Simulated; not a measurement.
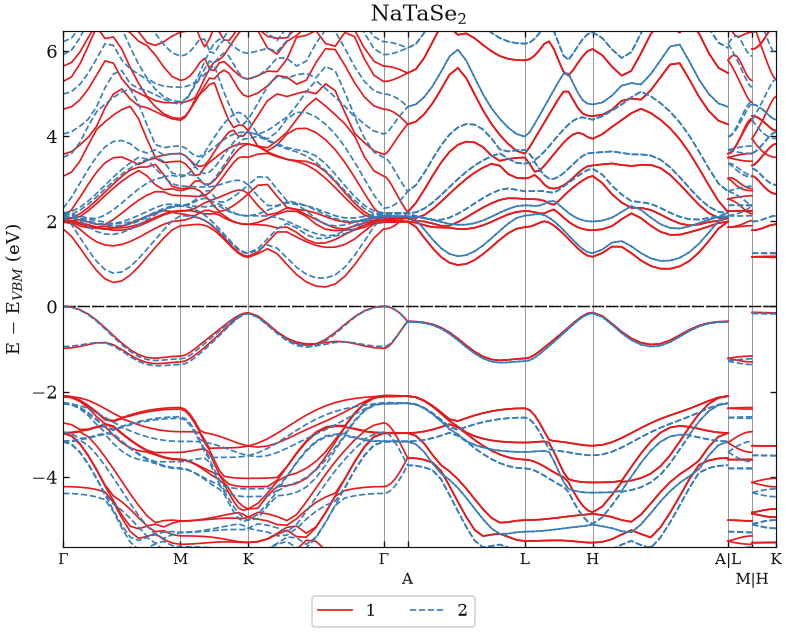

Band structures of NaTaSe₂, space group P6_3/mmc (No. 194), 8 atoms in the cell, by two methods on the same cell. Each is counted from its own valence-band top.

Which curve is which? The methods: PBE, r2SCAN.

Answer. 1 is PBE; 2 is r2SCAN. PBE gives a gap of 0.45 eV along the path and r2SCAN gives a gap of 0.66 eV along the path.

Settings. PBE: DFT PBE, scalar-relativistic, plane waves, PAW, no spin polarisation, 12×12×4 k mesh, 420 eV cutoff. r2SCAN: DFT r2SCAN, scalar-relativistic, plane waves, PAW, no spin polarisation, 12×12×4 k mesh, 500 eV cutoff.

The structure is an invented one, so it need not be a known or stable phase. Spin-orbit coupling is left out, which matters for Ta.

Run times: of two timed runs behind this (inputs of 8 atoms), the shorter needed 4.1 min of wall time and the longer 6.1 min, on one thread of Arm Neoverse V1. The hosts were shared, and the program was a development build.
